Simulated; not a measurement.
```
CELL_PARAMETERS angstrom
3.81523 0.00000 0.00000
-1.90762 3.30409 0.00000
0.00000 0.00000 8.56616
ATOMIC_POSITIONS crystal
Fe 0.00000 0.00000 0.25000
Fe 0.00000 0.00000 0.75000
Si 0.00000 0.00000 0.00000
Si 0.00000 0.00000 0.50000
Si 0.66667 0.33333 0.25000
Si 0.33333 0.66667 0.75000
```

Space group P6₃/mmc; a structure generated by program, which may or may not match a known phase; computed without spin polarisation.

Level of theory: DFT PBE, scalar-relativistic, plane waves, PAW.

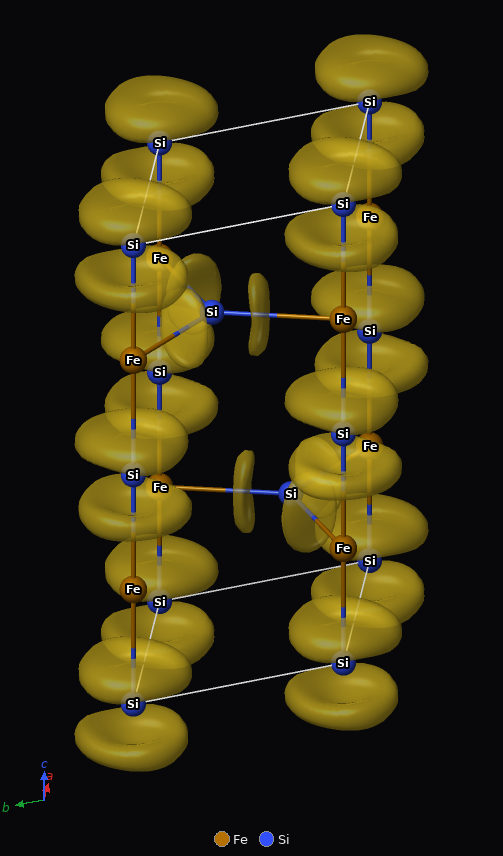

FeSi₂. Isosurface of the ELF at 0.75 (yellow), seen at an oblique angle. Core shells and regions of very low density are left out. Sticks mark near contacts.

### Identify the bonds, lone pairs and shells in this picture.

The ELF exceeds this value in ten lobes of the valence shell of Si pointing towards Fe (polar bonds), counted in one cell of 6 atoms. Regions shared between cells count once. Along the contacts the grid gives the following. Fe–Si (2.14 Å): the ELF peaks at about 0.80 in the valence shell of Si, 0.8 Å from its nucleus, and is about 0.45 at the midpoint. Fe–Si (2.20 Å): the ELF peaks at about 0.80 in the valence shell of Si, 0.8 Å from its nucleus, and is about 0.55 at the midpoint.

### Metal or insulator at this level of theory?

It has no gap at the Fermi level at this level of theory.

Cost: the PBE cell relaxation behind this (6 atoms in its input) took 64 s on one thread of Intel Xeon Platinum 8259CL (Skylake/Cascade Lake), with a peak memory of 0.57 GiB. Launch command: `dft run input.yaml --threads 1 --pin off --max-ram 2560MiB --backend cpu --events-out ev --progress --plain --runs-dir out`. The host was shared, so the time is rough. The program was a development build.
